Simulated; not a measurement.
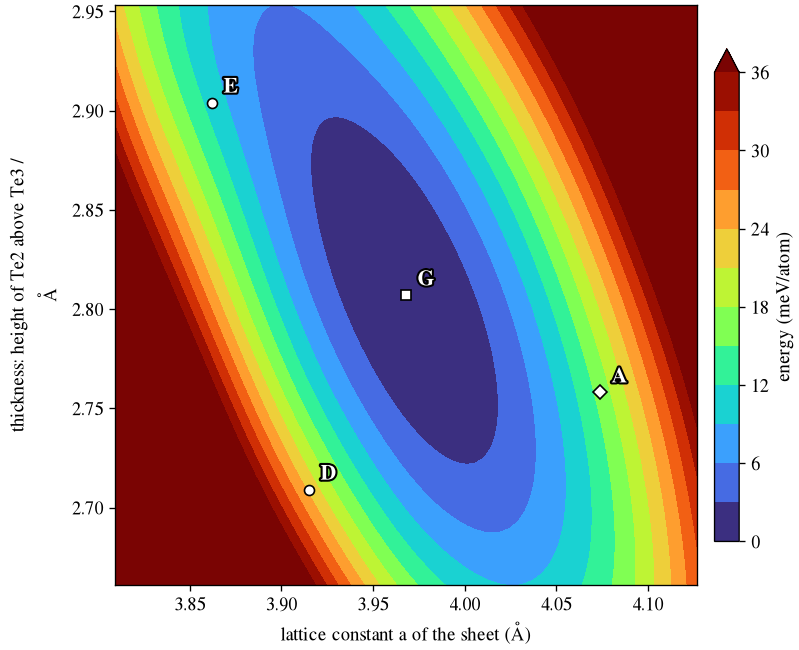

A two-dimensional sheet of Te₂Pd of the 1T type (3 atoms in the cell). 
- The lattice constant and the thickness of a sheet are varied, nothing relaxed.
- First axis: lattice constant a of the sheet (both vectors scaled alike). Second axis: thickness: height of Te2 above Te3, all heights scaled alike.
- The grid has 7 × 7 points.
- Points are written as (first, second).
- All energies are given in meV/atom relative to the lowest grid point.
- Theory: DFT PBE+D3(BJ), scalar-relativistic, plane waves, PAW. Settings: cutoff 420 eV, k-mesh 12×12×1, gaussian smearing 0.01 eV, no spin polarisation.

In the figure: filled contours, one colour for all values above the top of the scale, lettered points. Between grid points the surface is interpolated.

Is E the lowest point of the computed grid?

Answer. No. E lies 11 meV/atom above the lowest grid point, which is at (3.968 Å, 2.807 Å).

What kind of point is each of A, D, G: minimum, saddle, maximum or slope?

Answer. A: on a slope; D: on a slope; G: minimum. (In these two coordinates alone; a stationary point may lie a little off the grid point.)

The run behind this (3 atoms in its input) took 14 min of wall time on one thread of Intel Xeon Platinum 8488C (Sapphire Rapids). Command: `dft run input.yaml --threads 1 --pin off --max-ram 3072MiB --backend cpu --events-out ev --progress --plain --runs-dir out`. The host was shared, so the time is rough. The program was a development build.
